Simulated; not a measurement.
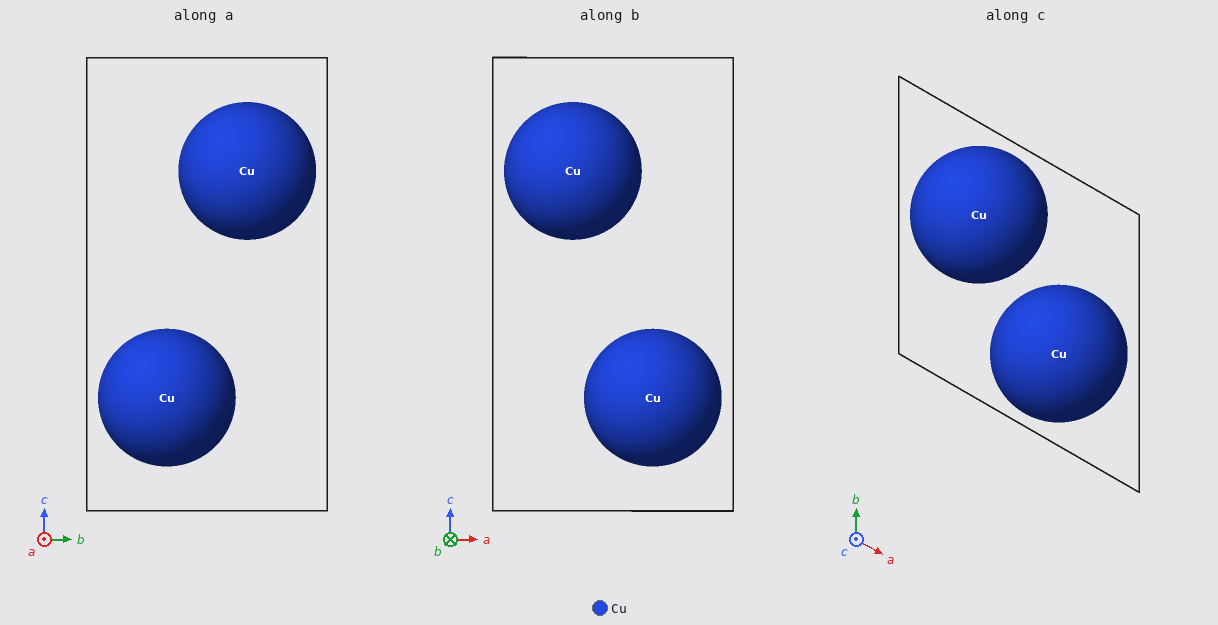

Structure drawing (spheres-only), viewed along the a axis, along the b axis and along the c axis. Atoms at the boundary of the unit cell (the box) are drawn once for each face, edge or corner they touch.

Lattice parameters: a = 2.553 Å, b = 2.554 Å, c = 4.172 Å, α = 89.98°, β = 90.05°, γ = 119.98°. Put a along x and b in the xy plane.

### Convert the drawing into a POSCAR file, with free fractional coordinates to two decimals.

```
Cu
1.0
     2.553    0.000    0.000
    -1.276    2.213    0.000
    -0.004    0.000    4.172
Cu
2
Direct
  0.33 0.67 0.75
  0.67 0.33 0.25
```

The structure was taken from a structure type filled with this element by a generator (whether the element takes this form wasn't checked). Earlier steps of the study may have refined or changed the cell and positions. It was run through an electronic-structure code as a DFT input.

At this level of theory the cell isn't at rest (stretched, at -6 GPa), so its distances can differ from those at equilibrium, the more so the softer the solid.

Run time: the PBEsol equation of state behind this (2 atoms in its input) needed 4.2 s of wall time on 2 threads of AMD EPYC 9R45 (Zen 5). Command: `dft run input.yaml --threads 2 --pin off --max-ram 5120MiB --backend cpu --events-out ev --progress --plain --runs-dir out`. The host was shared, and the program was a development build.
